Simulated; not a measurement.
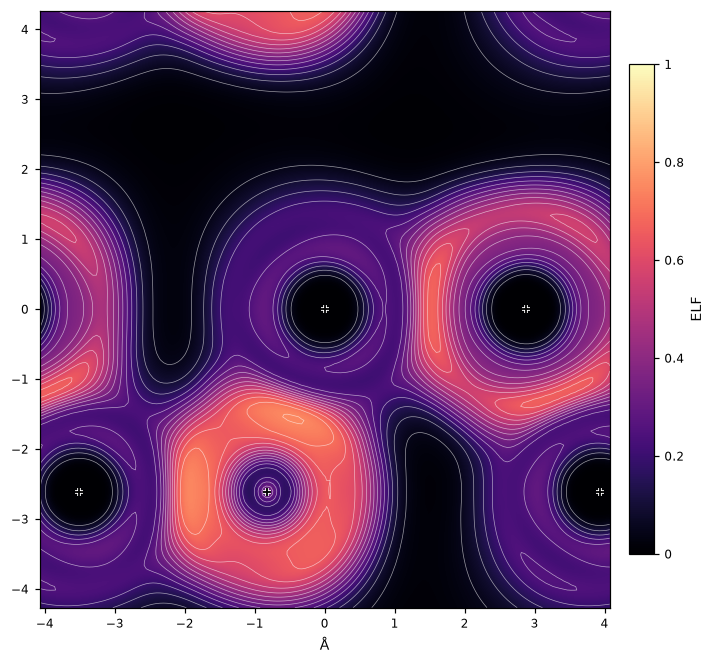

The ELF on a plane through atoms (crosses mark nuclei in the plane).

The calculation used an electronic-structure code, DFT PBE, scalar-relativistic, plane waves, PAW.

Candidates:
A. ScF$_{3}$, a = 5.60 Å, b = 5.60 Å, c = 9.87 Å, α = 90.00°, β = 90.00°, γ = 120.00°. Space group P6₃/mmc; a structure generated by program, which may or may not match a known phase.
B. AlIn$_{5}$N$_{6}$, a = 3.28 Å, b = 3.28 Å, c = 13.84 Å, α = 90.00°, β = 90.00°, γ = 90.00°. Space group P4/mmm; a structure generated by program, which may or may not match a known phase.
C. In$_{2}$SbAs, a = 4.52 Å, b = 4.52 Å, c = 7.45 Å, α = 90.00°, β = 90.00°, γ = 120.00°. Space group P3m1; a structure generated by program, which may or may not match a known phase.

### Which candidate gave the map?

Candidate C: In$_{2}$SbAs on the (110) plane of the conventional cell, which holds In, Sb and As. In–As (2.69 Å): the ELF peaks at about 0.75 between the atoms. In–Sb (2.82 Å): the ELF peaks at about 0.65 between the atoms.

Wall-clock times: PBE cell relaxation (2 runs, 12 to 16 atoms), 19 s to 5.1 min each on 1 to 4 threads; PBE single point (4 atoms), 4 min on one thread. They ran on Arm Neoverse V1. Each time covers all that its run computed. The hosts were shared with other jobs. The program was a development build.
